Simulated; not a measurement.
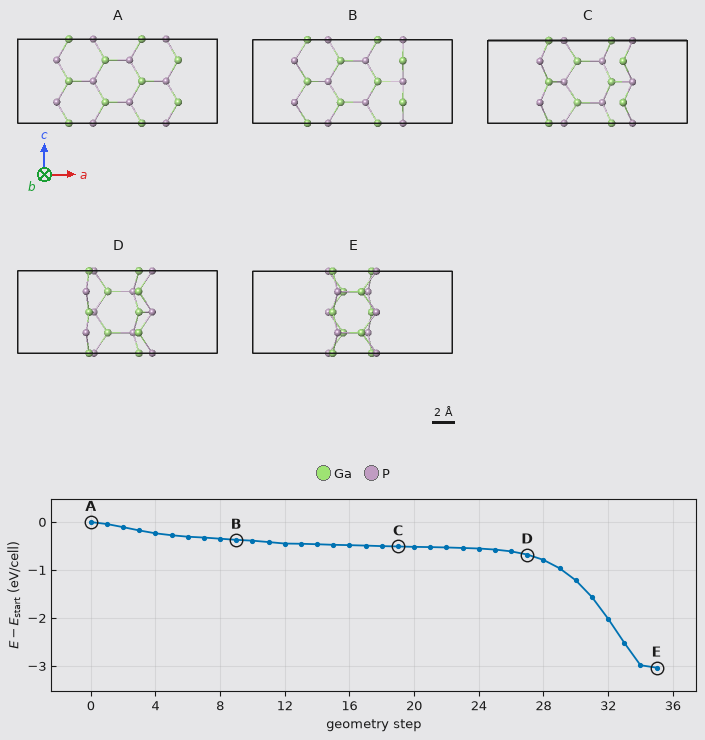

Frames of a relaxation of a wire of composition GaP, marked on the history of the run. The picture is a ball-and-stick view of the 2 repeat of the cell, with the vacuum cut short, seen along the b axis.

Case: zigzag ribbon, 4 formula units a period, edge spins parallel.

Theory: DFT PBEsol, scalar-relativistic, plane waves, PAW. Set-up: plane-wave cutoff 420 eV; k-point mesh 1 × 1 × 14; occupations gaussian; smearing width 0.05 eV; collinear spin; cell relaxed at fixed a, b, alpha, beta, gamma; force threshold 0.02 eV/Å; at most 45 steps.

### Describe the path.

The run was cut off at its time limit before the relaxation converged, so the last structure is only a point on the way. The energy falls by 3.032 eV per cell of the calculation in 35 geometry steps. Largest force component: 0.41 eV/Å at the start, 1.4 eV/Å at the end. A Ga atom moves most relative to the centre of the atoms: 4.97 Å. Largest moves by element: Ga 4.97 Å, P 4.70 Å. Along the periodic axis the drawn cell goes c 7.716 → 7.520 Å (−2.5 %). Some distances before and after: Ga–P 11.143 → 2.189 Å, Ga–P 2.257 → 2.331 Å, Ga–P 2.257 → 2.299 Å, Ga–P 2.257 → 2.229 Å. New near contacts form, among them: Ga–P (11.14 → 2.19 Å). Bond angles that change, for instance: Ga–P–Ga 117.5° → 85.1°, Ga–P–Ga 117.5° → 85.8°, Ga–P–Ga 117.5° → 94.5°. The program noted that the starting moments weren't kept. From step 0 to 9: a Ga atom moves most (1.36 Å), energy −0.371 eV per cell of the calculation. From step 9 to 19: a Ga atom moves most (1.44 Å), energy −0.138 eV per cell of the calculation. From step 19 to 27: a P atom moves most (1.53 Å), energy −0.169 eV per cell of the calculation. From step 27 to 35: a P atom moves most (1.52 Å), energy −2.356 eV per cell of the calculation.

```json
{"step": "0", "E − E(0), meV/atom": "0.00", "largest force component, eV/Å": "0.4099"}
{"step": "1", "E − E(0), meV/atom": "-5.15", "largest force component, eV/Å": "0.2091"}
{"step": "2", "E − E(0), meV/atom": "-13.28", "largest force component, eV/Å": "0.2406"}
{"step": "3", "E − E(0), meV/atom": "-21.86", "largest force component, eV/Å": "0.3478"}
{"step": "4", "E − E(0), meV/atom": "-29.33", "largest force component, eV/Å": "0.3879"}
{"step": "5", "E − E(0), meV/atom": "-34.32", "largest force component, eV/Å": "0.1790"}
{"step": "6", "E − E(0), meV/atom": "-38.17", "largest force component, eV/Å": "0.2899"}
{"step": "7", "E − E(0), meV/atom": "-40.36", "largest force component, eV/Å": "0.2354"}
{"step": "8", "E − E(0), meV/atom": "-43.35", "largest force component, eV/Å": "0.1983"}
{"step": "9", "E − E(0), meV/atom": "-46.32", "largest force component, eV/Å": "0.0749"}
{"step": "10", "E − E(0), meV/atom": "-48.47", "largest force component, eV/Å": "0.1123"}
{"step": "11", "E − E(0), meV/atom": "-52.11", "largest force component, eV/Å": "0.3698"}
{"step": "13", "E − E(0), meV/atom": "-56.52", "largest force component, eV/Å": "0.1564"}
{"step": "14", "E − E(0), meV/atom": "-57.75", "largest force component, eV/Å": "0.0874"}
{"step": "15", "E − E(0), meV/atom": "-59.23", "largest force component, eV/Å": "0.1456"}
{"step": "17", "E − E(0), meV/atom": "-61.27", "largest force component, eV/Å": "0.1463"}
{"step": "18", "E − E(0), meV/atom": "-62.67", "largest force component, eV/Å": "0.0558"}
{"step": "19", "E − E(0), meV/atom": "-63.52", "largest force component, eV/Å": "0.1286"}
{"step": "21", "E − E(0), meV/atom": "-65.20", "largest force component, eV/Å": "0.2151"}
{"step": "22", "E − E(0), meV/atom": "-66.12", "largest force component, eV/Å": "0.1430"}
{"step": "23", "E − E(0), meV/atom": "-67.45", "largest force component, eV/Å": "0.0399"}
{"step": "24", "E − E(0), meV/atom": "-68.87", "largest force component, eV/Å": "0.1377"}
{"step": "26", "E − E(0), meV/atom": "-76.30", "largest force component, eV/Å": "0.1334"}
{"step": "27", "E − E(0), meV/atom": "-84.59", "largest force component, eV/Å": "0.2337"}
{"step": "28", "E − E(0), meV/atom": "-98.49", "largest force component, eV/Å": "0.3787"}
{"step": "30", "E − E(0), meV/atom": "-151.73", "largest force component, eV/Å": "0.8109"}
{"step": "31", "E − E(0), meV/atom": "-195.29", "largest force component, eV/Å": "1.0725"}
{"step": "32", "E − E(0), meV/atom": "-251.68", "largest force component, eV/Å": "1.2949"}
{"step": "34", "E − E(0), meV/atom": "-372.70", "largest force component, eV/Å": "0.7810"}
{"step": "35", "E − E(0), meV/atom": "-379.05", "largest force component, eV/Å": "1.3678"}
```

Run time: the PBEsol cell relaxation behind this (8 atoms in its input) was stopped at its time limit after 26 min of wall time on 4 threads of Arm Neoverse V2, with a peak memory of 1.8 GiB. Launch command: `dft run input.yaml --threads 4 --pin off --max-ram 11264MiB --backend cpu --events-out ev --progress --plain --runs-dir out`. The host was shared, so the time is rough. The program was a development build.
